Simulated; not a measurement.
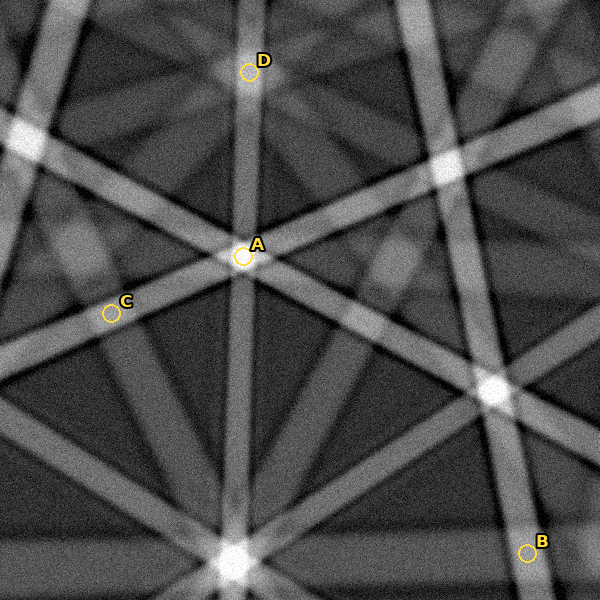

Simulated Kikuchi (electron backscatter) pattern at 20 kV: kinematic bands of width 2θ(Bragg) in gnomonic projection, seen from the camera side; the frame spans ±31° from its centre. Crystal: Be, space group P6_3/mmc (No. 194), a = 2.26 Å, c = 3.55 Å (hexagonal axes). Structure: the input geometry of an electronic-structure calculation (not necessarily at equilibrium); the starting structure was generated, so it need not be a known form of this composition.

Pole A is [101] and pole B is [-1-22].

### Index the poles C and D.

C is [212], 15.6° from A and 49.4° from B. D is [201], 19.4° from A and 57.2° from B.

### Which band joins A and C, and how wide is it?

It comes from the planes common to both zones. The strongest order is 1 0 -1 with d = 1.713 Å, so the band is 2θ = 2.9° wide (λ = 0.0859 Å).

The run behind this (2 atoms in its input) took 4.7 s of wall time on 2 threads (processor not recorded). The program was a development build.
